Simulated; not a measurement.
**Y: single-point calculation**

Y (Im-3m, 1 atom in the cell), computed with DFT, PBE, PAW with the program's default frozen-core files, scalar-relativistic, no spin polarisation.

Its volume is 0.68 times that of the source entry. It belongs to a series of runs on one base structure; here: volume scaled by 0.68, PAW files. Figures and captions count atoms from 1; the log counts them from 0 in places.

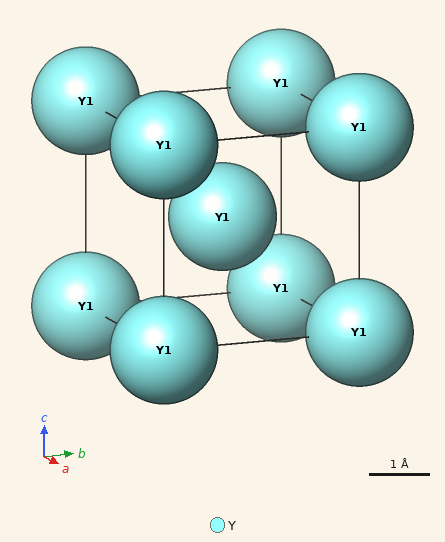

The structure (spheres-only view of the cell 2 times as large as that of the calculation, set on its symmetry axes, seen slightly off an axis; atoms are numbered from 1 in the order of the input). An atom can appear more than once, as a periodic image.

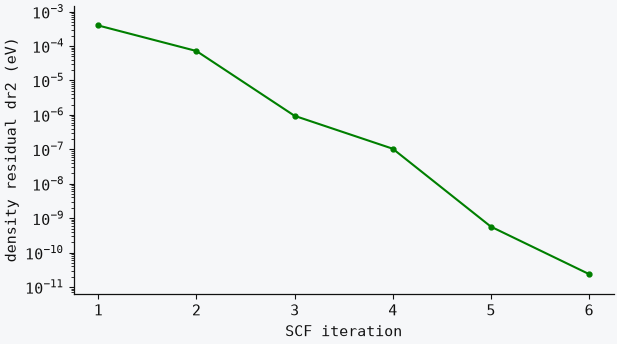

Convergence of the self-consistent field: density residual dr2 against the SCF iteration. The residual falls at every step.

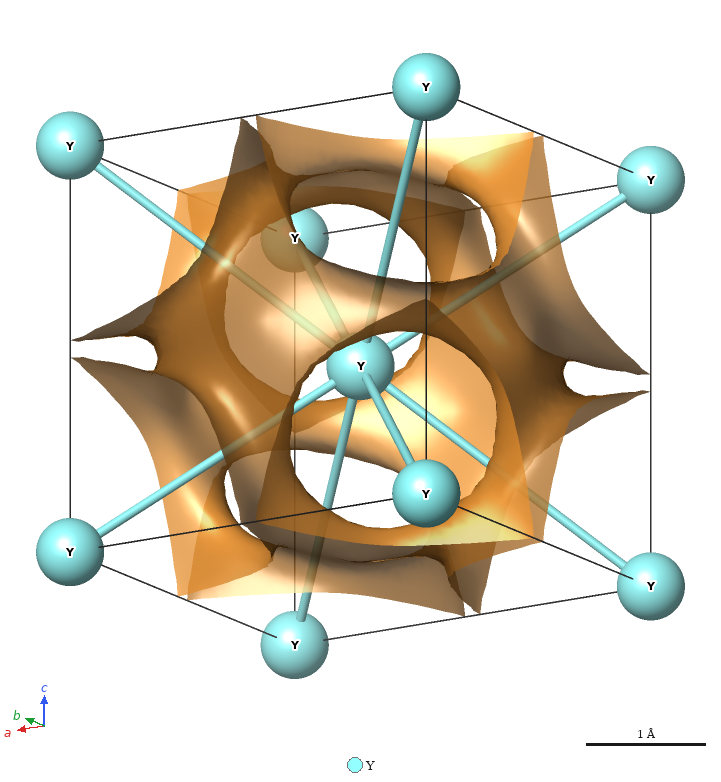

Isosurface of the ELF at 0.4 (orange), seen at an oblique angle. Only the valence region is drawn (cores and ρ < 0.01 e/Å³ removed). Sticks mark near contacts. The outline is the cell set on symmetry axes. The ELF exceeds this value in one network that runs through the whole crystal, counted in one cell of 2 atoms. Along the contacts the grid gives the following. Y–Y (3.08 Å): the ELF is about 0.10 at the midpoint (no shared electron pair). The fields are those of the smooth PAW valence density.

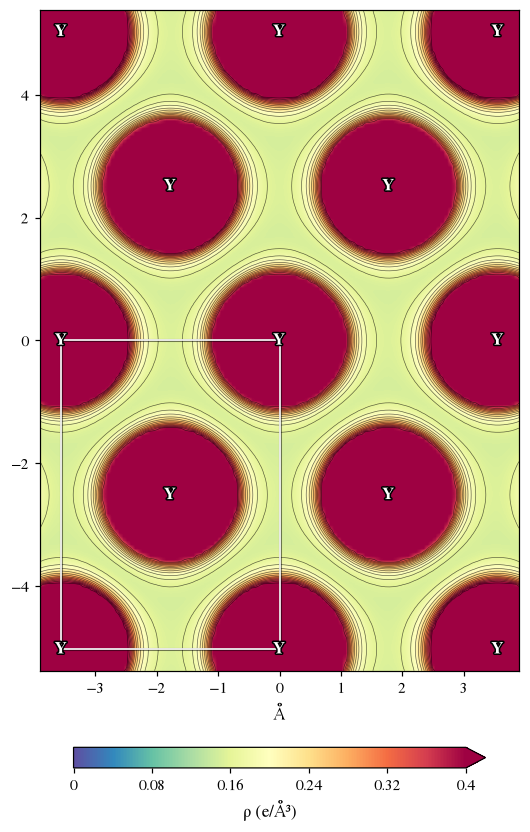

Valence electron density on the (110) plane of the conventional cell. Atoms in the plane: Y. Y–Y (3.08 Å): ρ is about 0.15 e/Å³ halfway. Away from the nuclei the density in this plane falls to 0.15 e/Å³ at its lowest.

The input and output of the run follow.

Input file
```yaml
crystal:
  lattice:
    - [-1.7778171414, 1.7778171414, 1.7778171414]
    - [1.7778171414, -1.7778171414, 1.7778171414]
    - [1.7778171414, 1.7778171414, -1.7778171414]
  atoms:
    - { symbol: "Y", position: [0.0, 0.0, 0.0] }
kpoints:
  mp_grid: { grid: [13, 13, 13] }
scf:
  occupations: { method: fermi_dirac, width: 0.08 }
hamiltonian:
  xc: pbe
  pseudopotentials: { kind: paw }
output:
  forces: true
  stress: true
  eigenvalues: true
  populations: true
  write_density: true
  write_potential: true
  elf: true
  volumetric_format: npy
```

Launched with:
```bash
dft run input.yaml --threads 1 --pin off --max-ram 2048MiB --backend cpu --events-out ev --progress --plain --runs-dir out
```

The program's output
```
Engine: dft, aarch64-unknown-linux-gnu
Pseudopotentials: kind: paw
Pseudopotential: Y, paw, valence charge 11, recommended cutoff 420 eV (normal), Y.paw
Functional definition: PBE
  parameter kappa = 0.804
  parameter beta = 0.06672455060314922
  exchange = pbe_x(kappa = kappa, mu = beta*pi^2/3)
  correlation = pbe_c(beta = beta)
Crystal: 1 atoms, lattice volume = 22.476 Å³
Basis set: ecut = 420 eV, 429 PW (Γ), exchange–correlation on 48×48×48 points (8 copies of the dense FFT grid, shifted against one another)
Bands: 10, of which v1, the nominal top of the filled ones, is band 6 counted from 1 (5 counted from 0)
Symmetry: 48 space group operations
Space group: Im-3m (ITA 229), of the structure as read, at distance tolerance 2.8e-5 Å
k-points: 84 of 2197
Non-local potential: Y, projectors of the file, l = 0: 3, l = 1: 2, l = 2: 2, l = 3: 1
PAW form: soft (Blöchl's): semilocal exchange-correlation on the pseudo side does not see the compensation charge
PAW one-centre angular grid: Y, 590 points (default); XC on 64 Gauss nodes
Initial density: superposition of atomic densities (neutral atoms: chi_scale 0, normalization atom), corrected by the library's trained network
Initial wavefunctions: pseudopotential atomic-orbital guess
Functional: x = pbe(κ = 0.804, μ = 0.2195149727645171), c = pbe(β = 0.06672455060314922)
SCF iter   1: F=—  HF=-3847.904421 eV  |F-HF|=—  |Δ(HF+E_count)|=         —  Δρ=1.66e-3  dr2=3.96e-4  ethr=1.77e-3  ⟨swp⟩=5.0  Hψ=4904  notcnv=0
preconditioner: auto → none  [metal: Δε(μ)=0.046 eV  Ē_g=19.356 eV  σ=0.080 eV  W_gap=0.14  n_scr=0 (ndim 8)  ℏωp=23.5 eV  f_vac=0.000  D(μ)=2.05/eV (n_scr^D=18)]
SCF iter   2: F=—  HF=-3847.904454 eV  |F-HF|=—  |Δ(HF+E_count)|=   3.29e-5  Δρ=8.17e-4  dr2=7.18e-5  ethr=3.60e-6  ⟨swp⟩=2.6  Hψ=1902  notcnv=0
SCF iter   3: F=—  HF=-3847.904442 eV  |F-HF|=—  |Δ(HF+E_count)|=   1.16e-5  Δρ=1.02e-4  dr2=9.39e-7  ethr=6.52e-7  ⟨swp⟩=2.3  Hψ=1084  notcnv=0
SCF iter   4: F=—  HF=-3847.904442 eV  |F-HF|=—  |Δ(HF+E_count)|=   2.04e-7  Δρ=2.21e-5  dr2=1.04e-7  ethr=8.54e-9  ⟨swp⟩=2.0  Hψ=1277  notcnv=0
iter 5 did not close the SCF: its close was put off for the readings that it lacked (scf_convergence_deferred on its scf_iter line)
SCF iter   5: F=-3847.904442 eV  HF=-3847.904442 eV  |F-HF|=7.87e-10  |Δ(HF+E_count)|=   4.75e-8  Δρ=2.94e-6  dr2=5.66e-10  ethr=9.50e-10  ⟨swp⟩=2.1  Hψ=1319  notcnv=0
SCF iter   6: F=-3847.904442 eV  HF=-3847.904442 eV  |F-HF|=8.19e-12  |Δ(HF+E_count)|=  8.85e-10  Δρ=4.91e-7  dr2=2.37e-11  ethr=5.15e-12  ⟨swp⟩=4.0  Hψ=3621  notcnv=0
SCF 1 converged in 6 iterations: F = -3847.904442 eV  dr2 = 2.37e-11
  greatest PAW one-centre occupation: 0.994 electrons in one spin orbital (limit 2), on the Y atom at site 0 (counted from 0), in its partial waves of l = 0
SCF converged after 6 iterations
Free energy (F): -3847.904442 eV
Harris-Foulkes:  -3847.904442 eV  (|F-HF|=8.19e-12)
Internal energy: -3847.862993 eV  (E = F + TS)
E sigma→0 (E₀):  -3847.883718 eV
Entropy (-TS):   -0.041450 eV (-41.450 meV/atom)
Fermi energy:    14.473627 eV
--- Per-component energies (eV) ---
  E_band       = -60.258932
  E_kinetic    = 313.428673
  E_local      = -469.887189  (includes V_loc(G=0)·N_el)
  E_nonlocal   = 51.530222
  E_hartree    = 150.793216
  E_xc         = -176.142735
  E_vxc        = -202.938149  (∫ρ·V_xc dr)
  E_paw        = -2825.923702  (= ΣΔE_a)
  E_vpaw       = -53.979003  (= ΣTr[D̂ρ^β])
  E_aug_tail   = 0.000003  (compensation charges beyond the density's cutoff)
  E_ewald      = -891.661479
  E_smearing   = -0.041450  (= −TS)
  E_closure    = 0.000000  (closes the sum)
  Σ components = -3847.904442   (vs F -3847.904442, Δ=0.00e0)
--- Forces (eV/Å), atoms counted from 1 ---
  atom   1  Y     -0.00000000     0.00000000    -0.00000000
  max |Σ_I F_I| component: 2.77e-32 eV/Å
--- Stress (GPa, compression-positive) ---
       26.047759       0.000000       0.000000
        0.000000      26.047759      -0.000000
        0.000000       0.000000      26.047759
  P = ⅓ Tr σ = 26.0478 GPa (260.478 kbar)
--- Band table (eV; the first three rows and the last of 84) ---
  k-point 0: bands = ["-27.5786", "-6.7269", "-6.7269", "-6.7269", "9.5034", "16.5781", "16.5781", "16.5781", "19.3658", "19.3658"]
  k-point 1: bands = ["-27.5610", "-6.8409", "-6.7589", "-6.7284", "9.7433", "16.3914", "16.4950", "16.8139", "19.0508", "19.3460"]
  k-point 2: bands = ["-27.5117", "-7.1463", "-6.8464", "-6.7329", "10.3922", "15.9302", "16.1367", "17.5069", "18.7014", "19.3337"]
  k-point 83: bands = ["-27.0518", "-7.8914", "-7.8688", "-7.8688", "11.8908", "11.9380", "21.2770", "21.2770", "22.1222", "22.6388"]
--- Löwdin populations: 1 site ---
  site symbol       q [e]
     0      Y     10.9790
  spilling = 0.001909 (of n_electrons = 11.000000)
```

File populations.tsv
```
# site	symbol	l	j	q
# orbitals = lowdin
# n_electrons = 11.000000
# spilling = 0.001909
0	Y	0_4S	-	1.924164
0	Y	0_5S	-	0.606511
0	Y	1_4P	-	5.901867
0	Y	2_4D	-	2.546464
```

File rho_z.tsv
```
# z_ang	rho[e/angstrom^3]
# format = dft-planar-average/11
# lattice	-1.777817141	1.777817141	1.777817141
# lattice	1.777817141	-1.777817141	1.777817141
# lattice	1.777817141	1.777817141	-1.777817141
# sites	1
# site	39	0.000000000	0.000000000	0.000000000
0.000000	8.819520e-1
0.128303	8.702420e-1
0.256606	8.327234e-1
0.384909	7.657166e-1
0.513212	6.710597e-1
0.641515	5.594005e-1
0.769817	4.469240e-1
0.898120	3.484902e-1
1.026423	2.725584e-1
1.154726	2.204463e-1
1.283029	1.886559e-1
1.411332	1.721549e-1
1.539635	1.671062e-1
1.667938	1.721549e-1
1.796241	1.886559e-1
1.924544	2.204463e-1
2.052846	2.725584e-1
2.181149	3.484902e-1
2.309452	4.469240e-1
2.437755	5.594005e-1
2.566058	6.710597e-1
2.694361	7.657166e-1
2.822664	8.327234e-1
2.950967	8.702420e-1
```

File v_z.tsv
```
# z_ang	v_es[eV]	v_tot[eV]
# format = dft-planar-average/11
# xc	pbe
# density_cutoff_ev	1680
# datasets	Y=:simpson_from_first_knot:soft
# lattice	-1.777817141	1.777817141	1.777817141
# lattice	1.777817141	-1.777817141	1.777817141
# lattice	1.777817141	1.777817141	-1.777817141
# sites	1
# site	39	0.000000000	0.000000000	0.000000000
0.000000	-2.369776e0	-1.581798e1
0.128303	-2.120430e0	-1.549432e1
0.256606	-1.379416e0	-1.452945e1
0.384909	-1.700955e-1	-1.295372e1
0.513212	1.459744e0	-1.083441e1
0.641515	3.425746e0	-8.287054e0
0.769817	5.591900e0	-5.497111e0
0.898120	7.763896e0	-2.712011e0
1.026423	9.708799e0	-2.097742e-1
1.154726	1.122012e1	1.755131e0
1.283029	1.220557e1	3.058465e0
1.411332	1.272277e1	3.761197e0
1.539635	1.288149e1	3.981905e0
1.667938	1.272277e1	3.761197e0
1.796241	1.220557e1	3.058465e0
1.924544	1.122012e1	1.755131e0
2.052846	9.708799e0	-2.097742e-1
2.181149	7.763896e0	-2.712011e0
2.309452	5.591900e0	-5.497111e0
2.437755	3.425746e0	-8.287054e0
2.566058	1.459744e0	-1.083441e1
2.694361	-1.700955e-1	-1.295372e1
2.822664	-1.379416e0	-1.452945e1
2.950967	-2.120430e0	-1.549432e1
```

Results in brief

```tsv
quantity	value
outcome	converged
space group (tolerance 0.01 Å)	Im-3m (229)
electrons treated	11
free energy	−3847.9044 eV
Fermi energy	14.474 eV
pressure	26.05 GPa
largest force (length of the vector)	under 0.001 eV/Å
hardware	1 thread of Arm Neoverse V1, 112 GiB of memory available, shared host
wall time	1.9 s
peak memory	0.28 GiB
```

The cell is under a pressure of 26 GPa at this level, so it is not at its volume of zero pressure.
